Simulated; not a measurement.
Sr2TiO4: single-point calculation (part 1 of 2)

System: Sr2TiO4 (I4/mmm, 7 atoms in the cell).
Method: DFT, r2SCAN, paw_fr, spin-orbit coupling, Ueff = 4.33 eV on Ti d.

The structure is a generated one, with these elements put on the sites of a known structure type; it need not be a known phase. Figures and captions count atoms from 1; the log counts them from 0 in places.

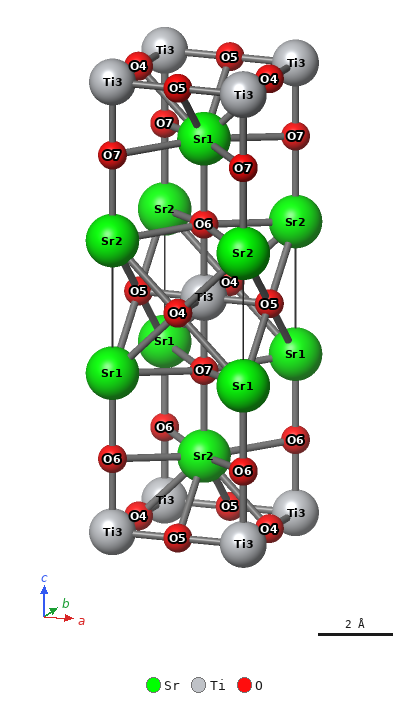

**Figure 1.** The input geometry (ball-and-stick view of the cell 2 times as large as that of the calculation, set on its symmetry axes, seen slightly off an axis; atoms are numbered from 1 in the order of the input).

## Input
```yaml
crystal:
  lattice:
    - [0.0, 3.824848, 0.0]
    - [3.824848, 0.0, 0.0]
    - [1.912424, 1.912424, -6.294014]
  atoms:
    - { symbol: Sr, position: [0.3526, 0.3526, 0.2948] }
    - { symbol: Sr, position: [0.6474, 0.6474, 0.7052] }
    - { symbol: Ti, position: [0.0, 0.0, 0.0] }
    - { symbol: O, position: [0.5, 0.0, 0.0] }
    - { symbol: O, position: [0.0, 0.5, 0.0] }
    - { symbol: O, position: [0.1625, 0.1625, 0.675] }
    - { symbol: O, position: [0.8375, 0.8375, 0.325] }
  symmetry: { tolerance: 0.0003 }
kpoints:
  mp_grid: { grid: [5, 5, 5], shift: [0, 0, 0] }
magnetization:
  noncollinear: true
  spin_orbit: true
scf:
  occupations: { method: fermi_dirac }
  convergence: { dr2_threshold: 0.0001 }
hamiltonian:
  pseudopotentials: { kind: paw_fr }
  xc: r2scan
  hubbard:
    projectors: all-electron-ortho-atomic
    sites: [{ species: Ti, l: d, u_eff: 4.33 }]
basis:
  ecutwfc: 500
output:
  forces: true
  stress: true
  eigenvalues: true
  write_density: true
  write_potential: true
  elf: true
  volumetric_format: npy
```

Run on 1 thread of Intel Xeon (Sapphire Rapids), 128 GiB of memory available, shared host.

Command:
```bash
dft run input.yaml --threads 1 --pin off --max-ram 2560MiB --backend cpu --events-out ev --progress --plain --runs-dir out
```

## Log
```
Warning: scf.convergence.dr2_threshold = 1e-4 eV is looser than this run's default, which is 1e-7 eV or tighter. The error in the forces grows as the threshold's square root, so leave the key out unless less accurate forces are enough
Warning: output.stress: scf.convergence.dr2_threshold = 1e-4 eV is looser than the 7e-10 eV advised for a printed stress (1e-10 eV for each atom of the cell: 7). What an SCF threshold leaves in a stress goes as its square root, and in the free energy as the threshold itself, and one threshold admits the most on a small cell: of the crystals measured, under no hybrid functional and no lock of the moments, on runs that ended without the residual-converged pass, on stresses that held no estimate of that error, the worst erred by over 100 MPa in a component at 1e-7 eV an atom and by under 5 at 1e-10. Set scf.convergence.dr2_threshold to 7e-10 eV or tighter. The threshold is an SCF's pass mark: one that does not reach it within its budget of iterations ends unconverged, or closes short of it on a stop that the run arms, and scf.convergence.dr2_threshold's page says what that costs each kind of run
Sr: projections on atomic orbitals take those of the free atom [Ar 3d10] 4s2 4p6 5s2, of charge +0.00 (hamiltonian.pseudopotentials.projection_atoms); the dataset's partial waves leave at most 1.1e-8 of an orbital's norm unspanned inside its sphere
Ti: projections on atomic orbitals take those of the free atom [Ne] 3s2 3p6 3d2 4s2, of charge +0.00 (hamiltonian.pseudopotentials.projection_atoms); the dataset's partial waves leave at most 2.6e-10 of an orbital's norm unspanned inside its sphere
O: projections on atomic orbitals take those of the free atom [He] 2s2 2p4, of charge +0.00 (hamiltonian.pseudopotentials.projection_atoms); the dataset's partial waves leave at most 1.5e-11 of an orbital's norm unspanned inside its sphere
Engine: dft, x86_64-unknown-linux-gnu
Pseudopotentials: kind: paw_fr
Pseudopotential: Sr, paw_fr, valence charge 10, recommended cutoff 500 eV (meta_gga), Sr.paw#standard-fr
Pseudopotential: Ti, paw_fr, valence charge 12, recommended cutoff 500 eV (meta_gga), Ti.paw#standard-fr
Pseudopotential: O, paw_fr, valence charge 6, recommended cutoff 500 eV (meta_gga), O.paw#standard-fr
Functional definition: r2SCAN
  parameter k0 = 0.174
  parameter k1 = 0.065
  parameter a1 = 4.9479
  exchange = r2scan_x(k0 = k0, k1 = k1, a1 = a1)
  correlation = r2scan_c
non-collinear run that drives no moment, with spin-orbit: no starting moment large enough to seed its density (crystal.atoms[].spin), no starting occupations that ask for one, no magnetisation constraint and no magnetic field, so the semilocal B_xc is pinned to zero
Crystal: 7 atoms, lattice volume = 92.078 Å³
Basis set: ecut = 500 eV, 2307 PW (Γ), exchange–correlation on 120×120×200 points (64 copies of the dense FFT grid, shifted against one another)
Bands: 70, of which v1, the nominal top of the filled ones, is band 56 counted from 1 (55 counted from 0)
Symmetry: 16 space group operations + 16 with time reversal
Magnetic group: BNS 139.532 (UNI 1192), of the structure as read, at distance tolerance 1.4e-3 Å
k-points: 18 of 125
Projection manifold: j_resolved (fully-relativistic pseudo-atomic orbitals)
Non-local potential: Sr, projectors of the file, l = 0: 3, l = 1: 4, l = 2: 4
Non-local potential: Ti, projectors of the file, l = 0: 3, l = 1: 4, l = 2: 6, l = 3: 2
Non-local potential: O, projectors of the file, l = 0: 2, l = 1: 4, l = 2: 2
PAW form: soft (Blöchl's): semilocal exchange-correlation on the pseudo side does not see the compensation charge
PAW frozen core: Sr, regenerated for the run's functional (the file was generated under x = pbe(κ = 0.804, μ = 0.2195149727645171), c = pbe(β = 0.06672455060314922))
PAW frozen core: Ti, regenerated for the run's functional (the file was generated under x = pbe(κ = 0.804, μ = 0.2195149727645171), c = pbe(β = 0.06672455060314922))
PAW frozen core: O, regenerated for the run's functional (the file was generated under x = pbe(κ = 0.804, μ = 0.2195149727645171), c = pbe(β = 0.06672455060314922))
PAW one-centre angular grid: Sr, 302 points (default); XC on 160 Gauss nodes
PAW one-centre angular grid: Ti, 590 points (default); XC on 323 of its mesh's 2605 points in the sphere
PAW one-centre angular grid: O, 302 points (default); XC on 160 Gauss nodes
Initial density: superposition of atomic densities (chi_scale 0.1, normalization cell, long waves kept (reshape's long-wave potential 0.14 eV rms))
Initial wavefunctions: pseudopotential atomic-orbital guess
Functional: x = r2scan, c = r2scan; τ floored in thin density (d = 2e-4 eV/Å³)
SCF iter   1: F=—  HF=-11889.216454 eV  |F-HF|=—  |Δ(HF+E_count)|=         —  Δρ=6.75e-2  dr2=6.24e0  dr2_τ=1.29e-1  dr2_m=0.00e0 (ungated)  ethr=3.10e-3  |M|=0.00e0 ∫|m|=0.00e0 μB  |m|>n=0.0e0 m-floor=0.0e0 τ_xc=0.0e0  β_m=0.30  ⟨swp⟩=11.6  Hψ=8025  notcnv=0
preconditioner: auto → Resta (q_TF=auto, 2.511 Å⁻¹)  ε∞=3.9  [insulator: Δε(μ)=3.890 eV  Ē_g=15.198 eV  σ=0.100 eV  W_gap=1.00  n_scr=24 (ndim 8)  ℏωp=25.7 eV  f_vac=0.000  D(μ)=0.00/eV (n_scr^D=0)  ε∞_Penn≈3.9]
spin=Noncollinear: Resta preconditioning applied to the charge; magnetization (m_x, m_y, m_z) channels mix plain (no charge-response kernel on spin).
SCF iter   2: F=—  HF=-11888.807520 eV  |F-HF|=—  |Δ(HF+E_count)|=   4.09e-1  Δρ=4.42e-2  dr2=2.50e0  dr2_τ=1.52e-2  dr2_m=0.00e0 (ungated)  ethr=3.10e-3  |M|=0.00e0 ∫|m|=0.00e0 μB  |m|>n=0.0e0 m-floor=0.0e0 τ_xc=0.0e0  β_m=0.53  ⟨swp⟩=3.9  Hψ=2632  notcnv=0  defer=124
SCF iter   3: F=—  HF=-11888.581900 eV  |F-HF|=—  |Δ(HF+E_count)|=   2.26e-1  Δρ=1.58e-2  dr2=1.71e-1  dr2_τ=3.98e-3  dr2_m=0.00e0 (ungated)  ethr=3.10e-3  |M|=0.00e0 ∫|m|=0.00e0 μB  |m|>n=0.0e0 m-floor=0.0e0 τ_xc=0.0e0  β_m=0.76  ⟨swp⟩=4.3  Hψ=3325  notcnv=0  defer=110
SCF iter   4: F=—  HF=-11888.626272 eV  |F-HF|=—  |Δ(HF+E_count)|=   4.44e-2  Δρ=1.08e-2  dr2=1.24e-1  dr2_τ=2.83e-3  dr2_m=0.00e0 (ungated)  ethr=3.05e-4  |M|=0.00e0 ∫|m|=0.00e0 μB  |m|>n=0.0e0 m-floor=0.0e0 τ_xc=0.0e0  β_m=0.67  ⟨swp⟩=4.1  Hψ=2827  notcnv=0  defer=100
SCF iter   5: F=—  HF=-11888.605811 eV  |F-HF|=—  |Δ(HF+E_count)|=   2.05e-2  Δρ=2.99e-3  dr2=4.93e-3  dr2_τ=2.50e-4  dr2_m=0.00e0 (ungated)  ethr=2.22e-4  |M|=0.00e0 ∫|m|=0.00e0 μB  |m|>n=0.0e0 m-floor=0.0e0 τ_xc=0.0e0  β_m=0.70  ⟨swp⟩=3.0  Hψ=2120  notcnv=0  defer=92
SCF iter   6: F=—  HF=-11888.607178 eV  |F-HF|=—  |Δ(HF+E_count)|=   1.37e-3  Δρ=1.17e-3  dr2=1.35e-3  dr2_τ=2.61e-5  dr2_m=0.00e0 (ungated)  ethr=8.81e-6  |M|=0.00e0 ∫|m|=0.00e0 μB  |m|>n=0.0e0 m-floor=0.0e0 τ_xc=0.0e0  β_m=0.76  ⟨swp⟩=2.0  Hψ=2543  notcnv=0  defer=90
SCF iter   7: F=—  HF=-11888.607144 eV  |F-HF|=—  |Δ(HF+E_count)|=   3.39e-5  Δρ=4.65e-4  dr2=2.38e-4  dr2_τ=4.92e-6  dr2_m=0.00e0 (ungated)  ethr=2.41e-6  |M|=0.00e0 ∫|m|=0.00e0 μB  |m|>n=0.0e0 m-floor=0.0e0 τ_xc=0.0e0  β_m=0.80  ⟨swp⟩=2.1  Hψ=1948  notcnv=0  defer=90
SCF iter   8: F=-11888.607125 eV  HF=-11888.607125 eV  |F-HF|=3.30e-7  |Δ(HF+E_count)|=   1.86e-5  Δρ=1.03e-4  dr2=8.19e-6  dr2_τ=3.34e-7  dr2_m=0.00e0 (ungated)  ethr=1.79e-7  |M|=0.00e0 ∫|m|=0.00e0 μB  |m|>n=0.0e0 m-floor=0.0e0 τ_xc=0.0e0  ⟨swp⟩=23.4  Hψ=13194  notcnv=0
SCF 1 converged in 8 iterations: F = -11888.607125 eV  dr2 = 8.19e-6
  greatest PAW one-centre occupation: 1.000 electrons in one spin orbital (limit 2), on the Ti atom at site 2 (counted from 0), in its partial waves of l = 0
```

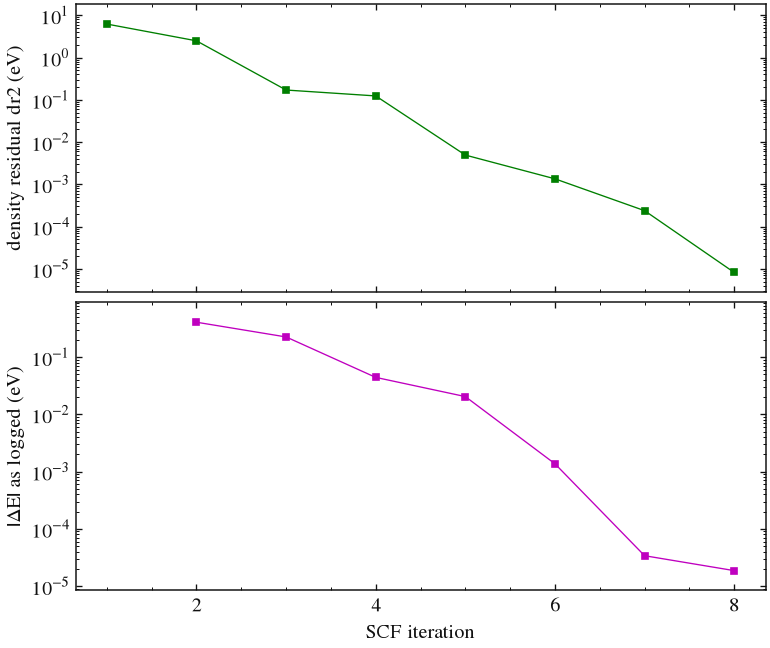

**Figure 2.** Convergence of the self-consistent field: density residual dr2 and size of the energy change against the SCF iteration. The residual falls at every step.

```
SCF converged after 8 iterations
Magnetization: |M| = 0.0000 μB,  M = (+0.0000, +0.0000, +0.0000) μB
Absolute magnetization: 0.0000 μB (∫|m|)
  site 0: m = (+0.0000, +0.0000, +0.0000) μB, |m| = 0.0000 μB  (R = 0.99 Å)
  site 1: m = (+0.0000, +0.0000, +0.0000) μB, |m| = 0.0000 μB  (R = 0.99 Å)
  site 2: m = (+0.0000, +0.0000, +0.0000) μB, |m| = 0.0000 μB  (R = 0.79 Å)
  site 3: m = (+0.0000, +0.0000, +0.0000) μB, |m| = 0.0000 μB  (R = 0.79 Å)
  site 4: m = (+0.0000, +0.0000, +0.0000) μB, |m| = 0.0000 μB  (R = 0.79 Å)
  site 5: m = (+0.0000, +0.0000, +0.0000) μB, |m| = 0.0000 μB  (R = 0.84 Å)
  site 6: m = (+0.0000, +0.0000, +0.0000) μB, |m| = 0.0000 μB  (R = 0.84 Å)
Free energy (F): -11888.607125 eV
Harris-Foulkes:  -11888.607125 eV  (|F-HF|=3.30e-7)
Internal energy: -11888.607125 eV  (E = F + TS)
E sigma→0 (E₀):  -11888.607125 eV
Entropy (-TS):   -0.000000 eV (-0.000 meV/atom)
Fermi energy:    10.649416 eV
--- Per-component energies (eV) ---
  E_band       = -312.181811
  E_kinetic    = 1480.433272
  E_local      = -3611.196800  (includes V_loc(G=0)·N_el)
  E_nonlocal   = 592.422957
  E_hartree    = 1248.194325
  E_xc         = -722.405404
  E_vxc        = -923.085565  (∫ρ·V_xc dr)
  E_hubbard    = 3.537507  (on-site DFT+U / exact-exchange correction)
  E_vhub       = 2.448498  (the Hubbard potential's part of the band-sum identity)
  E_paw        = -7114.776741  (= ΣΔE_a)
  E_vpaw       = -405.120832  (= ΣTr[D̂ρ^β])
  E_aug_tail   = 0.004337  (compensation charges beyond the density's cutoff)
  E_vtau       = 55.477873  (kinetic-family band-sum trace: ∫τ·v_τ [+ j·A + Jᵃ·Aᵃ] dr)
  E_ewald      = -3764.146821
  E_core_change = -0.673757  (= ΣΔE_core)
  E_smearing   = -0.000000  (= −TS)
  E_closure    = 0.000000  (closes the sum)
  Σ components = -11888.607125   (vs F -11888.607125, Δ=0.00e0)
--- Hubbard shell moments (per corrected site; Tr N, ν in electrons; μ in μ_B) ---
  shell 0: Tr N=2.1367  μ_S=(+0.0000, -0.0000, +0.0000)  μ_L=(+0.0000, +0.0000, +0.0000)  μ=(+0.0000, +0.0000, +0.0000)  ν=0.0023 (axis n/a)
--- Forces (eV/Å), atoms counted from 1 ---
  atom   1  Sr     0.00000000     0.00000000    -0.00416269
  atom   2  Sr     0.00000000     0.00000000     0.00416269
  atom   3  Ti     0.00000000     0.00000000     0.00000000
  atom   4  O      0.00000000    -0.00000000     0.00000000
  atom   5  O     -0.00000000    -0.00000000     0.00000000
  atom   6  O      0.00000000     0.00000000    -0.78796050
  atom   7  O      0.00000000     0.00000000     0.78796050
  max |Σ_I F_I| component: 8.67e-19 eV/Å
--- Stress (GPa, compression-positive) ---
        6.673603       0.000000       0.000000
        0.000000       6.673603       0.000000
        0.000000       0.000000       2.150785
  P = ⅓ Tr σ = 5.1660 GPa (51.660 kbar)
--- Band table (eV; the first three rows and the last of 18) ---
```

The run behind this (7 atoms in its input) took 71 s (wall time) on one thread of Intel Xeon Platinum 8488C (Sapphire Rapids). The machine was shared with other jobs. The program was a development build.
